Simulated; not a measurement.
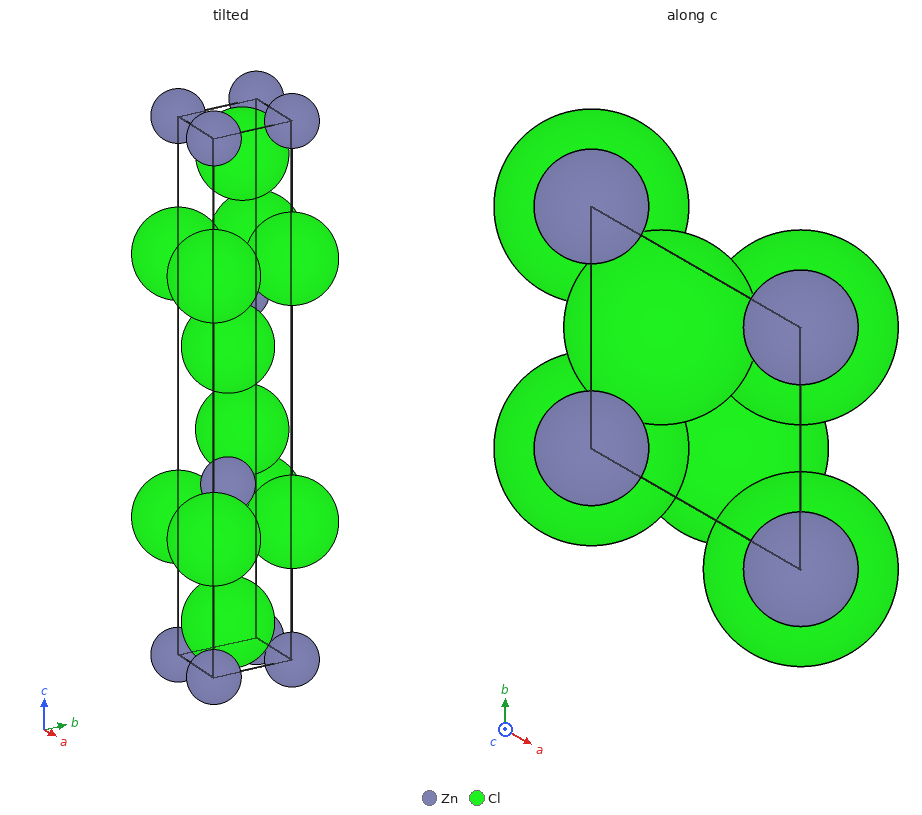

We look at a space-filling model of the crystal slightly off an axis and along the c axis. The wireframe shows the conventional unit cell.

ZnCl2, cadmium chloride (CdCl₂) type, space group R-3m (No. 166), a = 3.622 Å, b = 3.622 Å, c = 17.128 Å, α = 90.00°, β = 90.00°, γ = 120.00°. The model was built from a structure type filled with these elements by a generator (whether the compound takes this form wasn't checked). The cell was then strained or its atoms displaced on purpose. It went into a calculation with the program.

This one geometry was computed with an electronic-structure code (DFT, plane waves, PAW) at three levels of theory: PBE, r2SCAN and HSE06.

Q: Which level gives the highest pressure at this volume, and what does that say about its equilibrium volume?

A: Highest: PBE (1.2 GPa), which points to the largest equilibrium volume. Lowest, with the smallest volume: r2SCAN (-0.8 GPa). Levels within 0.5 GPa of each other can't be told apart.

Q: How does the band gap change with the level of theory?

A: PBE: a gap of 4.02 eV, indirect; r2SCAN: a gap of 4.73 eV, indirect; HSE06: a gap of 5.55 eV, indirect.

Q: Collect the results in a table.

A:
| level | cutoff (eV) | k-mesh of the run's cell | gap (eV) | pressure (GPa) |
| --- | --- | --- | --- | --- |
| PBE | 420 | 8×8×8 | 4.02 | 1.2 |
| r2SCAN | 500 | 8×8×8 | 4.73 | -0.8 |
| HSE06 | 420 | 6×6×6 | 5.55 | 0.0 |

Gaps are taken on the k-mesh, the band path or extra points of each run.

Wall times with 3 atoms in the input: PBE single point, 2.6 s; r2SCAN single point, 6.7 s; HSE06 single point, 2.9 min. They ran on 4 threads of Arm Neoverse N1. Launch command: `dft run input.yaml --threads 4 --pin off --max-ram 3686MiB --backend cpu --events-out ev --progress --plain --runs-dir out`. The times give a sense of scale, and aren't a controlled comparison. The hosts were shared, so the times are rough. The program was a development build.
